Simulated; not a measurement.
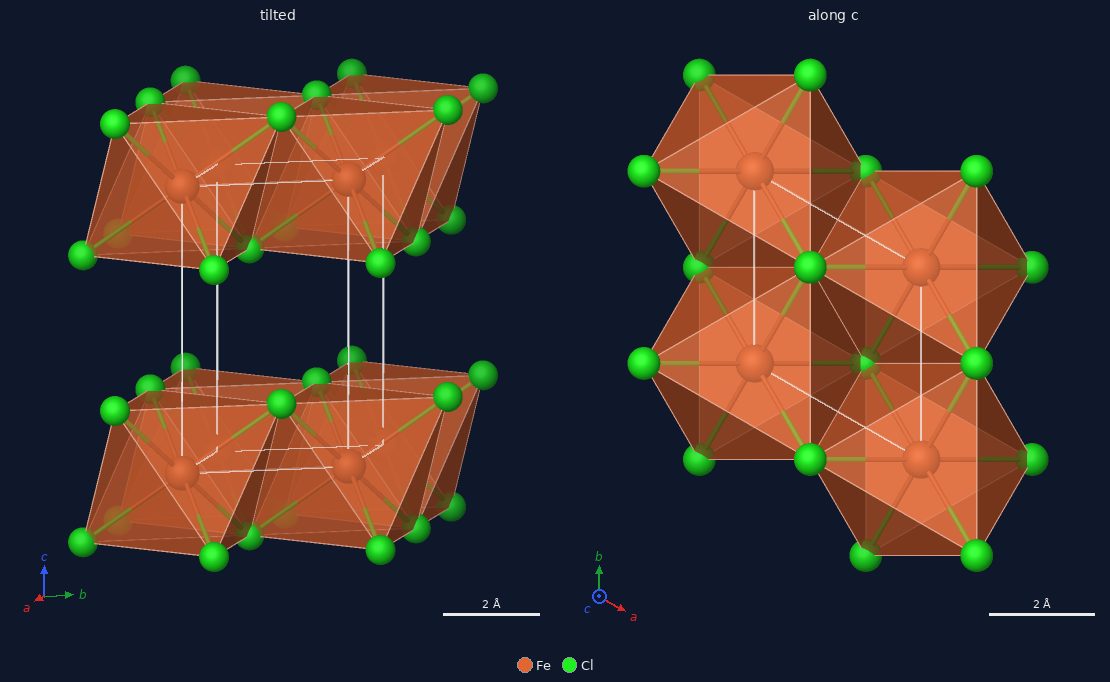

Polyhedral drawing of the structure, looking slightly off an axis and along the c axis. The lines enclose the conventional unit cell; boundary atoms appear with their images. A few atoms beyond the faces are included. Cell: a = 3.67 Å, b = 3.67 Å, c = 6.05 Å, α = 90.00°, β = 90.00°, γ = 120.00°.

About the cell: it is a generated cell, made by putting these elements into a known structure type (the compound may or may not exist in this form), and it is unrelaxed. An electronic-structure calculation with the program was run on it.

What is this?

Answer. The structure is one of FeCl₂. It takes space group P-3m1 (No. 164) on a primitive hexagonal lattice. It belongs to the family called cadmium iodide (CdI₂, 1T) type. The cell has 3 atoms, namely 1 Fe, 2 Cl. The polyhedra are FeCl6 octahedra; they share edges. Each Fe atom is coordinated by six Cl in an octahedral arrangement at about 2.6 Å. The neighbours of Cl are three Fe in a trigonal pyramidal arrangement at about 2.6 Å.

All computed values are from DFT, PAW plane waves, PBE. Settings: a cutoff energy of 420 eV, Brillouin-zone sampling on an 8×8×4 mesh, cold smearing of 0.049 eV, no spin polarisation (a spin-restricted run, not always the ground state).

Does it come out as a metal, or with a gap?

Answer. A semiconductor at this level, with a gap of 0.38 eV on the k-mesh.

List the Bader charges.

Answer. Fe +1.00 e; Cl -0.50 e.

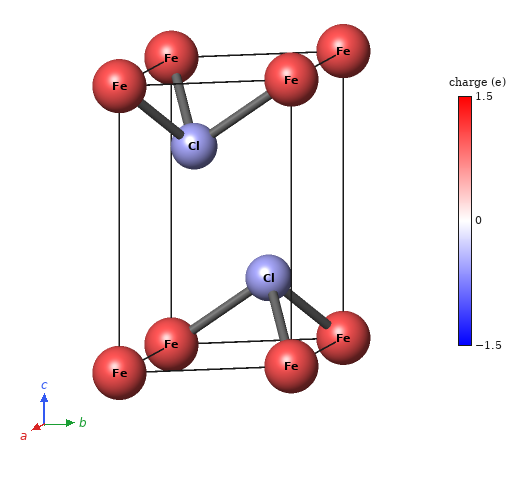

The atoms coloured by those charges. The run's cell of 3 atoms is drawn.

Has the structure come to rest?

Answer. No. The largest force is 2.18 eV/Å, on Cl. The pressure is -12.1 GPa, so the cell would contract.

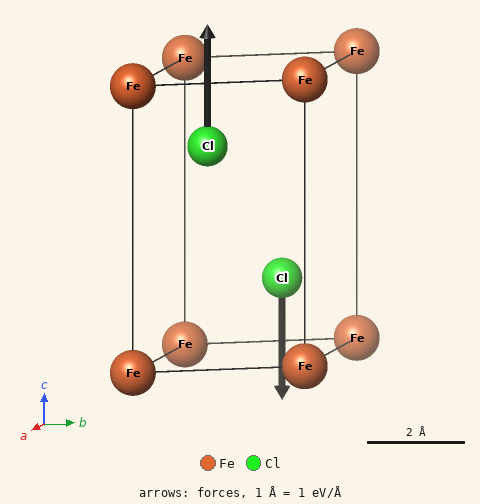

The forces as arrows. The run's cell of 3 atoms is drawn.

The run behind this (3 atoms in its input) needed 19 s of wall time on one thread (processor not recorded). The program was a development build.
